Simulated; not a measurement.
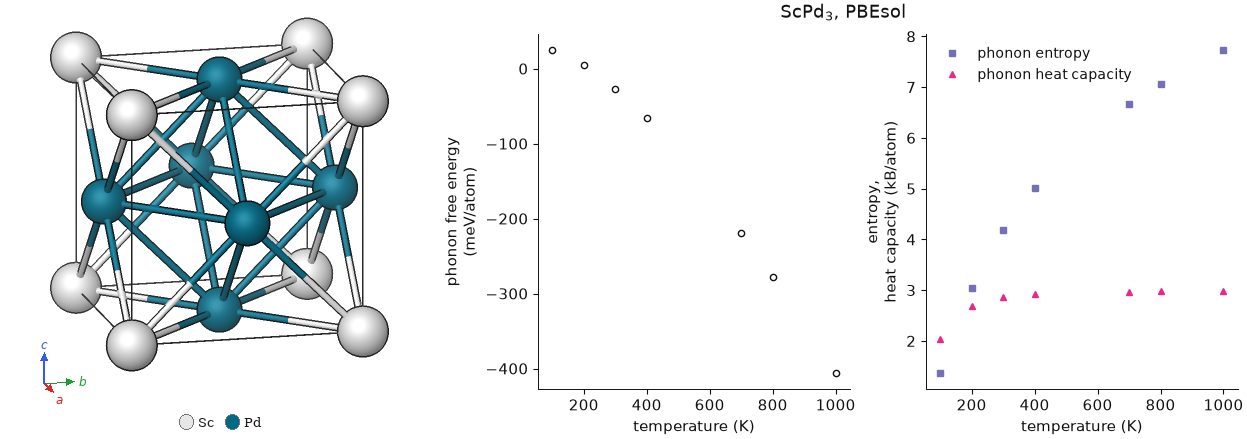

The plot gives the computed phonon free energy, phonon entropy and phonon heat capacity against temperature for ScPd₃, space group Pm-3m (No. 221) (cell built by us, not taken from a database). The conventional cell is drawn beside the plot.

The given structure:
```
Sc Pd
1.0
     3.94242    0.00000    0.00000
     0.00000    3.94242    0.00000
     0.00000    0.00000    3.94242
Sc Pd
1 3
Cartesian
  0.0000 0.0000 0.0000
  0.0000 1.9712 1.9712
  1.9712 1.9712 0.0000
  1.9712 0.0000 1.9712
```

Calculation: plane-wave density functional theory, PAW datasets, Gaussian smearing 0.15 eV: harmonic lattice thermodynamics at fixed volume from displacements in the supercell given; kB is Boltzmann's constant. Level: PBEsol, no spin polarisation.

| setting | value |
| --- | --- |
| PAW set | soft_2 |
| wave cutoff | 420 eV |
| symmetry use | detected |
| k mesh of unit cell | 8×8×8 |
| supercell | (2, 2, 2) |

The points at temperature 500 K, 600 K and 900 K are left out of the plot. What values does the calculation give there?

```
temperature (K)  phonon free energy (meV/atom)  phonon entropy (kB/atom)  phonon heat capacity (kB/atom)
            500                           -112                     5.663                           2.948
            600                           -164                     6.202                           2.964
            900                           -341                     7.408                           2.984
```

Keep in mind: a metal or a gap under 0.1 eV, low and unstable modes depend on mesh and smearing.

Run time: the PBEsol phonon run behind this took 4.2 min (wall time) on 4 threads of Arm Neoverse V1, with a peak memory of 4.6 GiB. Launch command: `dft run input.yaml --threads 4 --pin off --max-ram 8192MiB --backend cpu --events-out ev --progress --plain --runs-dir out`. The host was shared with other jobs. The program was a development build.
